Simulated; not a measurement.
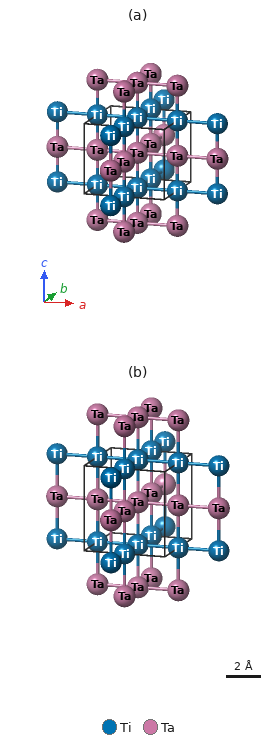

The structure of solid TaTi (a generated structure, set up in P4/mmm) (coarse preliminary run) before (top) and after (bottom) a relaxation, at one scale.

The picture is a ball-and-stick view of the cell of the calculation, seen slightly off an axis.

These are results of an electronic-structure code, DFT PBE, scalar-relativistic, plane waves, PAW, not measurements. Settings: plane-wave cutoff 420 eV; k-point mesh 4 × 4 × 4; occupations gaussian; smearing width 0.1 eV; no spin polarisation; cell and atoms relaxed; force threshold 0.04 eV/Å; at most 70 steps.

> What changed between the two?

Over 8 accepted moves (10 points after the start) the energy falls by 792 meV per atom. All forces vanish by symmetry, so only the cell relaxes. The pressure goes from 41.71 to −0.01 GPa. At 2 points the geometry stayed and the basis and grid were re-selected for the new cell (energy shift of 12.0 meV per atom at most each time). The atoms keep their places relative to the cell (all moves are under 0.005 Å). Cell: a = b 5.072 → 5.127 Å (+1.1 %), c 4.327 → 5.248 Å (+21.3 %). Volume +23.9 %. Near-neighbour distances that change, for instance: Ta–Ti 2.164 → 2.624 Å, Ti–Ti 2.536 → 2.564 Å, Ta–Ta 2.536 → 2.564 Å. The space group stays P4/mmm (No. 123).

Cost: the PBE cell relaxation behind this (6 atoms in its input) took 73 s of wall time on one thread of Intel Xeon 6975P-C (Granite Rapids), with a peak memory of 0.5 GiB. Command: `dft run input.yaml --threads 1 --pin off --max-ram 2560MiB --backend cpu --events-out ev --progress --plain --runs-dir out`. The host was shared, so the time is rough. The program was a development build.
